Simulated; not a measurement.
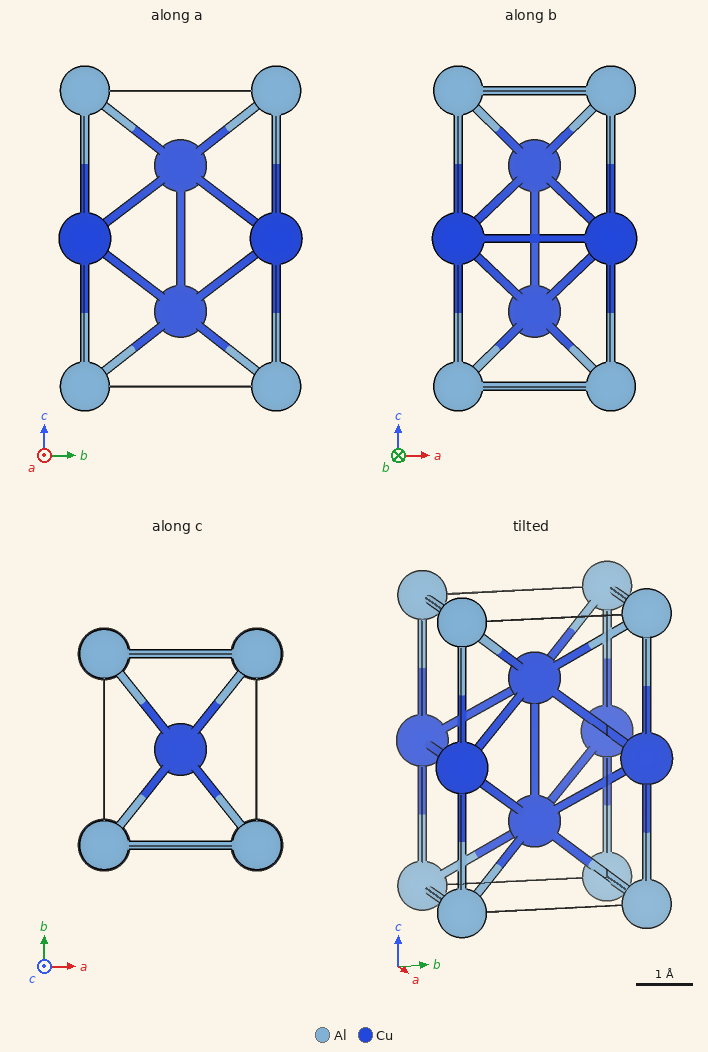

Ball-and-stick drawing of the structure, looking along the a axis, along the b axis, along the c axis and slightly off an axis. Thin lines show the conventional unit cell, with boundary atoms drawn in all their periodic places.

Lattice parameters: a = 2.7485 Å, b = 3.4441 Å, c = 5.3279 Å, α = 90.000°, β = 90.000°, γ = 90.000°.

**Express the structure as a CIF with its space group and independent sites, with free fractional coordinates to two decimals.**

```cif
data_structure
_symmetry_space_group_name_H-M 'P m m m'
_symmetry_Int_Tables_number 47
_cell_length_a 2.7485
_cell_length_b 3.4441
_cell_length_c 5.3279
_cell_angle_alpha 90.000
_cell_angle_beta 90.000
_cell_angle_gamma 90.000
_cell_volume 50.44
loop_
_atom_site_label
_atom_site_type_symbol
_atom_site_symmetry_multiplicity
_atom_site_Wyckoff_symbol
_atom_site_fract_x
_atom_site_fract_y
_atom_site_fract_z
_atom_site_occupancy
Al1 Al 1 a 0.00 0.00 0.00 1
Cu1 Cu 2 t 0.50 0.50 0.75 1
Cu2 Cu 1 c 0.00 0.00 0.50 1
```

The structure comes from a structure type filled with these elements by a generator (whether the compound takes this form wasn't checked). The geometry was optimised with the program, DFT PBE, scalar-relativistic, plane waves, PAW.

Run time: the PBE cell relaxation behind this (4 atoms in its input) took 2.6 min of wall time on one thread of Intel Xeon 6975P-C (Granite Rapids), with a peak memory of 0.84 GiB. Launch command: `dft run input.yaml --threads 1 --pin off --max-ram 2560MiB --backend cpu --events-out ev --progress --plain --runs-dir out`. The host was shared, so the time is rough. The program was a development build.
